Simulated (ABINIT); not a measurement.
# Run report: Si, single-point calculation (part 1 of 2)

- system: Si (6 atoms in the cell)
- method: Kohn-Sham DFT of a periodic cell, BLYP, JTH PAW PBE v2.0, no spin polarisation (ABINIT 10.8.3)

The structure was built on a prototype by a generator; it need not be a known phase.

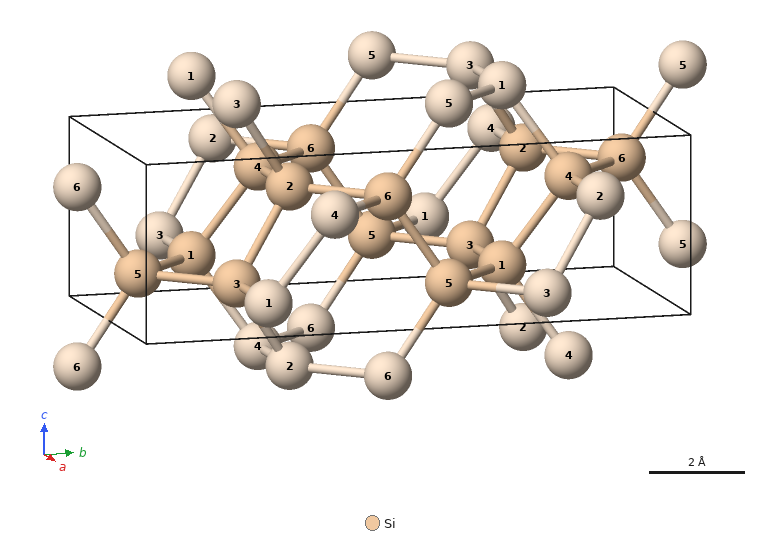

Fig. 1: The input geometry (ball-and-stick view of the cell 2 times as large as that of the calculation, set on its symmetry axes, seen slightly off an axis; neighbours outside the cell are drawn fainter; atoms are numbered from 1 in the order of the input). An atom can appear more than once, as a periodic image.

### Summary

| quantity | value |
| --- | --- |
| outcome | converged |
| space group (tolerance 0.01 Å) | Cmcm (63) |
| electrons treated | 24 |
| free energy | −646.2197 eV |
| Fermi energy | 5.090 eV |
| gap on the k-point mesh | 0.62 eV |
| pressure | 2.82 GPa |
| largest force (length of the vector) | 0.067 eV/Å |
| hardware | 4 threads of Arm Neoverse V1, 24 GiB of memory available, shared host |
| wall time | 58 s (CPU time 3.9 min) |
| peak memory | 0.52 GiB |

### The input
```
# Pseudopotentials
pp_dirpath "./"
pseudos "Si.GGA_PBE-JTH.xml"

# Structure
acell 3*1.0 Angstrom
rprim
     2.8721200000    -5.9827300000     0.0000000000
     2.8721200000     5.9827300000     0.0000000000
     0.0000000000     0.0000000000     3.8469100000
ntypat 1
znucl 14
natom 6
typat 1 1 1 1 1 1
xcart
     2.2393948333     4.4133013189     1.8174015815
     2.2393948333    -4.4133013189     5.4522047446
     8.6156455608     4.4133013189     1.8174015815
     8.6156455608    -4.4133013189     5.4522047446
     5.4275201971     1.2666930007     1.8174015815
     5.4275201971    -1.2666930007     5.4522047446
chkprim 0
chksymtnons 0
tolsym 1.0e-6

# Plane-wave basis
ecut 18.0
pawecutdg 36.0
pawxcdev 0

# k points
kptopt 1
ngkpt 5 5 7
nshiftk 1
shiftk 0.0 0.0 0.0

# Exchange and correlation
ixc -106131

# Bands and occupations
nband 16
occopt 3
tsmear 0.05 eV

# SCF cycle
nstep 100
tolvrs 1.0e-9

# Output
iomode 3
prtwf 0
prtden 0
prteig 0
prtebands 0
enunit 1
prtvol 2
```

Launch command:
```bash
mpirun --bind-to none -np 4 abinit run.abi > log 2>&1
```

### Output
```
.Version 10.8.3 of ABINIT
 Symmetries : space group Cm c m (# 63); Bravais oC (1-face-center ortho.)
================================================================================
 Values of the parameters that define the memory need of the present run
     intxc =       0    ionmov =       0      iscf =      17    lmnmax =       8
     lnmax =       4     mgfft =      48  mpssoang =       2    mqgrid =    3001
     natom =       6  nloc_mem =       2    nspden =       1   nspinor =       1
    nsppol =       1      nsym =       8    n1xccc =       1    ntypat =       1
    occopt =       3   xclevel =       2
       mpw =        3282          nfft =       69120          nkpt =          36
Pmy_natom=         2
 PAW method is used; the additional fine FFT grid is defined by:
   mgfftf=        72    nfftf =    207360
================================================================================
================================================================================

--------------------------------------------------------------------------------
------------- Echo of variables that govern the present computation ------------
--------------------------------------------------------------------------------
 -outvars: echo values of preprocessed input variables --------
            acell      1.8897261259E+00  1.8897261259E+00  1.8897261259E+00 Bohr
              amu      2.80855000E+01
          chkprim           0
      chksymtnons           0
             ecut      1.80000000E+01 Hartree
           enunit           1
              ixc     -106131
         kptrlatt        5    0    0      0    5    0      0    0    7
          kptrlen      5.08872443E+01
            natom           6
            nband          16
            ngfft          48      48      30
          ngfftdg          72      72      40
             nkpt          36
            nstep         100
             nsym           8
           ntypat           1
           occopt           3
        pawecutdg      3.60000000E+01 Hartree
         pawxcdev           0
           prtden           0
        prtebands           0
           prteig           0
           prtvol           2
            prtwf           0
            rprim      2.8721200000E+00 -5.9827300000E+00  0.0000000000E+00
                       2.8721200000E+00  5.9827300000E+00  0.0000000000E+00
                       0.0000000000E+00  0.0000000000E+00  3.8469100000E+00
          spgroup          63
           tolsym      1.00000000E-06
           tolvrs      1.00000000E-09
           tsmear      1.83746611E-03 Hartree
            typat      1  1  1  1  1  1
           useylm           1
           xangst      1.1850367112E+00  2.3354184812E+00  9.6172749870E-01
                       1.1850367112E+00 -2.3354184812E+00  2.8851824987E+00
                       4.5592032849E+00  2.3354184812E+00  9.6172749870E-01
                       4.5592032849E+00 -2.3354184812E+00  2.8851824987E+00
                       2.8721199980E+00  6.7030506873E-01  9.6172749870E-01
                       2.8721199980E+00 -6.7030506873E-01  2.8851824987E+00
            xcart      2.2393948333E+00  4.4133013189E+00  1.8174015803E+00
                       2.2393948333E+00 -4.4133013189E+00  5.4522047458E+00
                       8.6156455608E+00  4.4133013189E+00  1.8174015803E+00
                       8.6156455608E+00 -4.4133013189E+00  5.4522047458E+00
                       5.4275201970E+00  1.2666930007E+00  1.8174015803E+00
                       5.4275201970E+00 -1.2666930007E+00  5.4522047458E+00
             xred      1.1119999991E-02  4.0147999973E-01  2.4999999966E-01
                       4.0147999973E-01  1.1119999991E-02  7.4999999966E-01
                       5.9851999959E-01  9.8887999933E-01  2.4999999966E-01
                       9.8887999933E-01  5.9851999959E-01  7.4999999966E-01
                       4.4397999970E-01  5.5601999962E-01  2.4999999966E-01
                       5.5601999962E-01  4.4397999970E-01  7.4999999966E-01
            znucl       14.00000

================================================================================

 chkinp: Checking input parameters for consistency.

================================================================================
== DATASET  1 ==================================================================

--- !DatasetInfo
iteration_state: {dtset: 1, }
dimensions: {natom: 6, nkpt: 36, mband: 16, nsppol: 1, nspinor: 1, nspden: 1, mpw: 3282, }
cutoff_energies: {ecut:  18.0, pawecutdg:  36.0, }
electrons: {nelect:   2.40000000E+01, charge:   0.00000000E+00, occopt:   3.00000000E+00, tsmear:   1.83746611E-03, }
meta: {optdriver: 0, ionmov: 0, optcell: 0, iscf: 17, paral_kgb: 0, }
...

 Real(R)+Recip(G) space primitive vectors, cartesian coordinates (Bohr,Bohr^-1):
 R(1)=  5.4275202-11.3057212  0.0000000  G(1)=  0.0921231 -0.0442254  0.0000000
 R(2)=  5.4275202 11.3057212  0.0000000  G(2)=  0.0921231  0.0442254  0.0000000
 R(3)=  0.0000000  0.0000000  7.2696063  G(3)=  0.0000000  0.0000000  0.1375590
 Unit cell volume ucvol=  8.9215561E+02 bohr^3
 Angles (23,13,12)=  9.00000000E+01  9.00000000E+01  1.28711612E+02 degrees

 Coarse grid specifications (used for wave-functions):

 getcut: wavevector=  0.0000  0.0000  0.0000  ngfft=  48  48  30
         ecut(hartree)=     18.000   => boxcut(ratio)=   2.00404

 Fine grid specifications (used for densities):

 getcut: wavevector=  0.0000  0.0000  0.0000  ngfft=  72  72  40
         ecut(hartree)=     36.000   => boxcut(ratio)=   2.03720

--- Pseudopotential description ------------------------------------------------
- pspini: atom type   1  psp file is ./Si.GGA_PBE-JTH.xml
 Pseudopotential format is: paw10
 basis_size (lnmax)=  4 (lmn_size=  8), orbitals=   0   0   1   1
 Spheres core radius: rc_sph= 1.90944987
 Shapefunction is BESSEL type: shapef(r,l)=aa(1,l)*jl(q(1,l)*r)+aa(2,l)*jl(q(2,l)*r)
 Radius for shape functions =  1.60149249
 Compensation charge density is not taken into account in XC energy/potential

   6.81448202E+02                                ecore*ucvol(ha*bohr**3)
--------------------------------------------------------------------------------

================================================================================

--- !BeginCycle
iteration_state: {dtset: 1, }
solver: {iscf: 17, nstep: 100, nline: 4, wfoptalg: 10, }
tolerances: {tolvrs: 1.00E-09, }
...

     iter   Etot(hartree)      deltaE(h)  residm     nres2
 ETOT  1  -23.723418332931    -2.372E+01 1.528E-02 8.826E+00
 ETOT  2  -23.751767605180    -2.835E-02 4.448E-03 1.771E+00
 ETOT  3  -23.747011159085     4.756E-03 6.781E-04 5.700E-02
 ETOT  4  -23.747679757072    -6.686E-04 6.120E-04 2.075E-02
 ETOT  5  -23.747953519965    -2.738E-04 6.596E-04 2.300E-03
 ETOT  6  -23.748064693715    -1.112E-04 3.388E-04 6.350E-04
 ETOT  7  -23.748104446216    -3.975E-05 4.307E-04 9.332E-05
 ETOT  8  -23.748121127816    -1.668E-05 1.361E-04 1.819E-05
 ETOT  9  -23.748128989777    -7.862E-06 1.009E-04 6.294E-06
 ETOT 10  -23.748132723411    -3.734E-06 2.445E-05 8.421E-07
 ETOT 11  -23.748134636113    -1.913E-06 1.626E-05 7.108E-07
 ETOT 12  -23.748135634023    -9.979E-07 6.792E-06 1.496E-07
 ETOT 13  -23.748136189861    -5.558E-07 4.145E-06 2.605E-07
 ETOT 14  -23.748136486585    -2.967E-07 5.951E-06 2.477E-08
 ETOT 15  -23.748136664269    -1.777E-07 4.482E-06 1.227E-07
 ETOT 16  -23.748136759027    -9.476E-08 5.097E-06 3.416E-08
 ETOT 17  -23.748136812246    -5.322E-08 5.385E-06 8.652E-08
 ETOT 18  -23.748136842713    -3.047E-08 5.539E-06 3.627E-08
 ETOT 19  -23.748136861406    -1.869E-08 6.239E-06 8.829E-08
 ETOT 20  -23.748136870918    -9.512E-09 6.403E-06 1.187E-08
 ETOT 21  -23.748136877053    -6.135E-09 6.924E-06 7.075E-09
 ETOT 22  -23.748136880719    -3.667E-09 7.051E-06 1.172E-08
 ETOT 23  -23.748136882860    -2.141E-09 7.306E-06 8.523E-09
 ETOT 24  -23.748136884131    -1.271E-09 7.363E-06 7.809E-09
 ETOT 25  -23.748136884910    -7.788E-10 7.303E-06 4.103E-09
 ETOT 26  -23.748136885431    -5.215E-10 7.273E-06 6.483E-09
 ETOT 27  -23.748136885640    -2.090E-10 6.912E-06 2.583E-09
 ETOT 28  -23.748136885847    -2.064E-10 6.801E-06 3.532E-09
 ETOT 29  -23.748136885914    -6.751E-11 6.208E-06 1.955E-09
 ETOT 30  -23.748136885979    -6.510E-11 6.042E-06 1.200E-09
 ETOT 31  -23.748136886029    -4.973E-11 5.317E-06 1.212E-09
 ETOT 32  -23.748136886032    -3.570E-12 5.128E-06 6.804E-11

 At SCF step   32       nres2   =  6.80E-11 < tolvrs=  1.00E-09 =>converged.

 Cartesian components of stress tensor (hartree/bohr^3)
  sigma(1 1)= -1.00294941E-04  sigma(3 2)=  0.00000000E+00
  sigma(2 2)= -8.69358166E-05  sigma(3 1)=  0.00000000E+00
  sigma(3 3)= -1.00400781E-04  sigma(2 1)=  0.00000000E+00

--- !ResultsGS
iteration_state: {dtset: 1, }
comment   : Summary of ground state results
lattice_vectors:
- [  5.4275202, -11.3057212,   0.0000000, ]
- [  5.4275202,  11.3057212,   0.0000000, ]
- [  0.0000000,   0.0000000,   7.2696063, ]
lattice_lengths: [  12.54102,   12.54102,    7.26961, ]
lattice_angles: [ 90.000,  90.000, 128.712, ] # degrees, (23, 13, 12)
lattice_volume:   8.9215561E+02
convergence: {deltae: -3.570E-12, res2:  6.804E-11, residm:  5.128E-06, diffor: null, }
etotal    :  -2.37481369E+01
entropy   :   0.00000000E+00
fermie    :   1.87053198E-01
cartesian_stress_tensor: # hartree/bohr^3
- [ -1.00294941E-04,   0.00000000E+00,   0.00000000E+00, ]
- [  0.00000000E+00,  -8.69358166E-05,   0.00000000E+00, ]
- [  0.00000000E+00,   0.00000000E+00,  -1.00400781E-04, ]
pressure_GPa:   2.8208E+00
xred      :
- [  1.1120E-02,   4.0148E-01,   2.5000E-01, Si]
- [  4.0148E-01,   1.1120E-02,   7.5000E-01, Si]
- [  5.9852E-01,   9.8888E-01,   2.5000E-01, Si]
- [  9.8888E-01,   5.9852E-01,   7.5000E-01, Si]
- [  4.4398E-01,   5.5602E-01,   2.5000E-01, Si]
- [  5.5602E-01,   4.4398E-01,   7.5000E-01, Si]
cartesian_forces: # hartree/bohr
- [ -7.74654953E-04,  -8.21018840E-04,   1.31954169E-28, ]
- [ -7.74654953E-04,   8.21018840E-04,  -4.86146938E-29, ]
- [  7.74654953E-04,  -8.21018840E-04,  -9.02844313E-29, ]
- [  7.74654953E-04,   8.21018840E-04,  -3.47247813E-29, ]
- [  1.32998041E-19,  -1.29897551E-03,   2.08348688E-29, ]
- [ -6.07178965E-20,   1.29897551E-03,   2.08348688E-29, ]
force_length_stats: {min:   1.12878795E-03, max:   1.29897551E-03, mean:   1.18551713E-03, }
...

 Integrated electronic density in atomic spheres:
 ------------------------------------------------
 Atom  Sphere_radius  Integrated_density
    1        1.90945          1.56148615
    2        1.90945          1.56148615
    3        1.90945          1.56148615
    4        1.90945          1.56148615
    5        1.90945          1.56426135
    6        1.90945          1.56426135

================================================================================

 ----iterations are completed or convergence reached----

 Mean square residual over all n,k,spin=   11.269E-09; max=  51.281E-07
   0.0000  0.0000  0.0000    1  3.29904E-12 kpt; spin; max resid(k); each band:
  3.30E-12 1.11E-14 9.30E-15 9.72E-15 5.27E-15 7.79E-15 3.00E-16 2.52E-15
  3.32E-15 2.60E-16 2.57E-15 4.90E-17 2.81E-15 7.11E-15 1.09E-14 2.86E-14
   0.2000  0.0000  0.0000    1  1.40426E-08 kpt; spin; max resid(k); each band:
  1.66E-14 8.13E-15 9.02E-15 6.74E-15 4.95E-15 7.85E-15 3.00E-16 2.94E-15
  4.06E-15 3.10E-16 3.06E-15 1.26E-16 2.28E-15 8.53E-15 5.47E-15 1.40E-08
   0.4000  0.0000  0.0000    1  2.22753E-12 kpt; spin; max resid(k); each band:
  2.23E-12 1.27E-14 8.94E-15 1.55E-14 6.97E-15 5.62E-15 1.57E-15 3.13E-16
  1.99E-15 2.16E-16 3.00E-16 3.52E-15 5.05E-15 4.81E-15 6.00E-15 1.47E-14
   0.2000  0.2000  0.0000    1  5.82088E-13 kpt; spin; max resid(k); each band:
  3.18E-13 6.90E-15 5.82E-13 6.54E-15 7.38E-15 3.84E-15 3.16E-16 2.48E-15
  2.31E-15 8.88E-17 3.52E-15 3.01E-16 2.52E-15 3.86E-15 3.59E-15 3.88E-14
   0.4000  0.2000  0.0000    1  1.09023E-12 kpt; spin; max resid(k); each band:
  1.09E-12 5.95E-13 6.08E-13 9.06E-15 6.98E-15 1.73E-15 4.55E-15 3.12E-16
  2.13E-16 3.75E-15 1.31E-15 2.78E-16 4.80E-15 6.86E-15 8.41E-15 7.87E-15
  -0.4000  0.2000  0.0000    1  9.40027E-13 kpt; spin; max resid(k); each band:
  9.40E-13 9.88E-14 3.41E-13 9.04E-15 5.81E-15 6.08E-15 3.05E-15 2.53E-16
  2.80E-16 3.10E-15 3.96E-15 1.23E-16 2.19E-15 8.49E-15 5.10E-15 1.14E-14
  -0.2000  0.2000  0.0000    1  3.60420E-07 kpt; spin; max resid(k); each band:
  6.90E-14 6.64E-14 9.50E-15 7.23E-15 4.05E-15 7.26E-15 2.78E-16 2.17E-15
  4.72E-15 3.14E-16 3.12E-15 4.51E-17 2.07E-15 9.72E-15 1.33E-07 3.60E-07
   0.4000  0.4000  0.0000    1  2.01891E-11 kpt; spin; max resid(k); each band:
  6.27E-12 2.02E-11 9.11E-13 6.92E-15 1.00E-14 1.62E-15 4.44E-15 2.05E-15
  7.38E-17 1.26E-16 3.42E-15 1.10E-16 1.63E-15 3.69E-15 3.76E-15 4.70E-15
  -0.4000  0.4000  0.0000    1  2.83704E-12 kpt; spin; max resid(k); each band:
  2.06E-13 2.84E-12 6.48E-15 1.54E-14 4.06E-15 3.07E-15 3.05E-15 1.59E-16
  2.07E-15 1.95E-16 5.46E-15 6.38E-16 2.15E-15 4.26E-15 1.30E-14 4.91E-14
   0.0000  0.0000  0.1429    1  1.08180E-14 kpt; spin; max resid(k); each band:
  1.08E-14 9.03E-15 1.01E-14 9.87E-15 4.52E-15 7.69E-15 2.69E-15 4.16E-15
  1.60E-15 3.44E-15 1.08E-15 2.55E-15 2.80E-15 4.32E-15 8.85E-15 6.75E-15
   0.2000  0.0000  0.1429    1  1.16248E-13 kpt; spin; max resid(k); each band:
  1.16E-13 7.78E-15 9.42E-15 6.83E-15 5.30E-15 7.56E-15 2.45E-15 2.28E-15
  2.00E-15 3.18E-15 2.69E-15 2.43E-15 5.35E-15 3.83E-15 6.33E-15 6.25E-15
   0.4000  0.0000  0.1429    1  4.04593E-14 kpt; spin; max resid(k); each band:
  4.05E-14 6.55E-15 8.09E-15 6.60E-15 7.99E-15 4.33E-15 2.36E-15 2.07E-15
  1.12E-15 1.89E-15 1.75E-15 3.15E-15 5.07E-15 5.37E-15 7.31E-15 3.89E-15
   0.2000  0.2000  0.1429    1  1.41442E-11 kpt; spin; max resid(k); each band:
  1.41E-11 7.59E-15 8.42E-15 6.69E-15 8.95E-15 3.20E-15 3.04E-15 2.15E-15
  1.62E-15 1.70E-15 1.58E-15 3.55E-15 4.04E-15 4.33E-15 3.95E-15 5.70E-12
   0.4000  0.2000  0.1429    1  2.14299E-10 kpt; spin; max resid(k); each band:
  8.17E-13 3.36E-14 2.51E-12 7.82E-15 7.95E-15 2.15E-15 3.00E-15 2.19E-15
  1.79E-15 1.54E-15 2.09E-15 2.20E-15 6.42E-15 4.18E-15 1.03E-14 2.14E-10
  -0.4000  0.2000  0.1429    1  3.29258E-11 kpt; spin; max resid(k); each band:
  3.29E-11 6.24E-14 9.46E-14 9.06E-15 5.36E-15 5.70E-15 2.28E-15 2.44E-15
  2.20E-15 1.67E-15 3.02E-15 3.18E-15 2.32E-15 7.57E-15 4.50E-15 2.65E-11
  -0.2000  0.2000  0.1429    1  1.12562E-13 kpt; spin; max resid(k); each band:
  1.13E-13 4.65E-14 1.08E-14 8.43E-15 3.47E-15 6.82E-15 2.25E-15 1.93E-15
  3.59E-15 2.34E-15 3.22E-15 1.34E-15 3.07E-15 4.17E-15 5.80E-15 9.19E-15
   0.4000  0.4000  0.1429    1  4.94834E-12 kpt; spin; max resid(k); each band:
  4.95E-12 2.89E-13 4.03E-13 7.65E-15 9.05E-15 1.46E-15 4.37E-15 2.06E-15
  1.12E-15 2.61E-15 2.04E-15 3.25E-15 1.93E-15 4.28E-15 5.74E-15 9.06E-14
  -0.4000  0.4000  0.1429    1  8.02400E-12 kpt; spin; max resid(k); each band:
  8.02E-12 5.78E-12 6.19E-15 6.43E-15 4.29E-15 3.15E-15 2.76E-15 2.68E-15
  2.05E-15 1.80E-15 4.49E-15 2.33E-16 2.24E-15 2.57E-15 5.64E-15 1.98E-14
```
